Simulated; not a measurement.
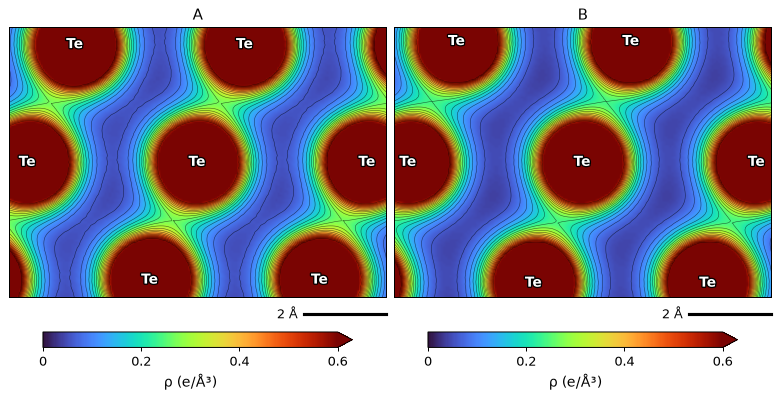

Te. The valence electron density of two cells that differ in size, on the (001) plane of each (indices in the axes of the calculation cell), at one length scale and on one colour scale: B has 31.9 Å³ an atom and A 29.5.

These are results of DFT, PBEsol, plane waves (420 eV) with PAW, scalar-relativistic, not measurements.

In a PAW calculation such maps are meaningful between the atoms, not at the nuclei.

The larger cell:

```xyz
2
Lattice="-2.9655 2.5891 1.5600 2.5891 -2.9655 1.5600 3.9528 3.9528 -2.2493" Properties=species:S:1:pos:R:3 pbc="T T T"
Te    2.5105   -2.8868    1.5600
Te    0.4782    3.0982    0.4354
```

The smaller cell: a = 4.127 Å, b = 4.127 Å, c = 5.873 Å, α = 101.29°, β = 101.29°, γ = 136.11°.

Question: What does the compression do to the bonding and the properties?

Answer: From the larger cell to the smaller, one Te–Te contact goes from 3.17 to 3.09 Å, and the density at its midpoint from 0.24 to 0.27 e/Å³; the pressure goes from −3.7 to 0.0 GPa.

Timing: of two timed runs behind this (PBEsol equation of state; inputs of 2 atoms), the shorter needed 16 s of wall time and the longer 17 s, on 2 threads of Arm Neoverse V1. The hosts were shared, so the times are rough. The program was a development build.
